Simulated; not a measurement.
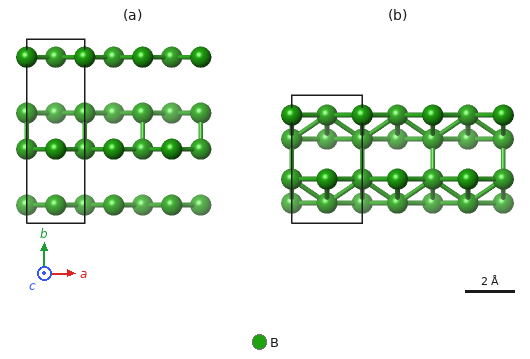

The structure of solid B (built on the black phosphorus_64 type) (coarse preliminary run) before (left) and after (right) a relaxation, at one scale.

A ball-and-stick model of the conventional cell (2 times the calculation's cell), repeated 3 × 1 × 1 with one cell outlined, seen along the c axis. Lengths and directions refer to the drawn axes.

Case: black phosphorus type (Cmce, No. 64).

Computed with DFT PBEsol, scalar-relativistic, plane waves, PAW. Set-up: plane-wave cutoff 420 eV; k-point mesh 8 × 8 × 6; occupations gaussian; smearing width 0.1 eV; no spin polarisation; cell and atoms relaxed; force threshold 0.04 eV/Å; at most 70 steps.

What changed between the two?

After 13 accepted moves (15 points after the start) the energy has fallen by 1493 meV per atom. The largest force component goes from 2.2 to 0.00079 eV/Å. The pressure goes from 40.24 to 0.01 GPa. The SCF was repeated twice at an unchanged geometry on a basis and grid sized afresh for the cell, which shifted the energy by 10.3 meV per atom at most. The largest moves relative to the cell, 0.31 Å, are those of B atoms. Cell: a 2.405 → 2.924 Å (+21.6 %), b 7.630 → 5.308 Å (−30.4 %), c 3.183 → 3.251 Å (+2.1 %). Volume −13.6 %. Among the contacts that change: B–B 2.813 → 1.905 Å, B–B 2.675 → 1.863 Å, B–B 1.576 → 1.793 Å, B–B 1.601 → 1.760 Å. New near contacts form: B–B (2.67 → 1.86 Å), B–B (2.81 → 1.91 Å). Bond angles that change, for instance: B–B–B 99.5° → 109.2°, B–B–B 103.4° → 101.1°. The space group stays Cmce (No. 64).

The PBEsol cell relaxation behind this (4 atoms in its input) needed 26 s of wall time on one thread (processor not recorded). The program was a development build.
